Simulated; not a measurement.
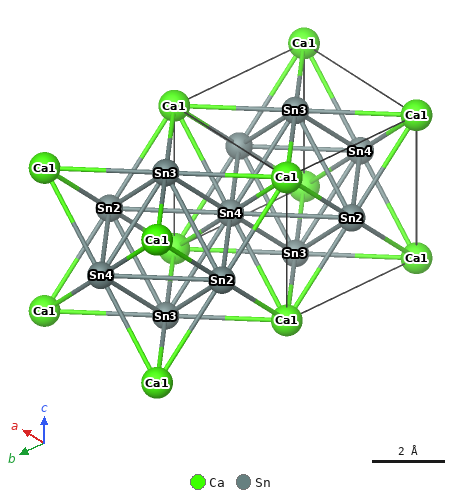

This is crystalline CaSn$_{3}$ (built on the AuCu3 type). Style: ball-and-stick. Shown: the cell of the calculation, repeated 1 × 2 × 1 with one cell outlined, from a free direction.

Theory: DFT PBE, scalar-relativistic, plane waves, PAW. (plane-wave cutoff 420 eV; k-point mesh 8 × 8 × 8; occupations gaussian; smearing width 0.05 eV; no spin polarisation)

Change: The cell is strained by +1.0 % along [1 0 1], −1.0 % along [1 0 −1], none along the third axis (volume 0.0 %), the atoms keeping their fractional coordinates. No relaxation follows.

### Predict the response.

Energy change: +1.0 meV per atom. The pressure goes from 0.0 to 0.0 GPa. The principal stresses (compression positive) are 0.6 GPa along [1 0 −1], −0.6 GPa along [1 0 1], none along the third axis. All forces vanish by symmetry. It is metallic before and after. Among the bonded contacts that change: Sn–Sn 3.377 → 3.343 to 3.411 Å, Ca–Sn 3.377 → 3.343 to 3.411 Å. The space group (tolerance 0.01 Å) goes from Pm-3m (No. 221) to Cmmm (No. 65).

Time and hardware: of two timed runs behind this (PBE single point; inputs of 4 atoms), the shorter took 6 s of wall time and the longer 25 s, on 2 threads (processor not recorded). Launch command: `dft run input.yaml --threads 2 --pin off --max-ram 2662MiB --backend cpu --events-out ev --progress --plain --runs-dir out`. The program was a development build.
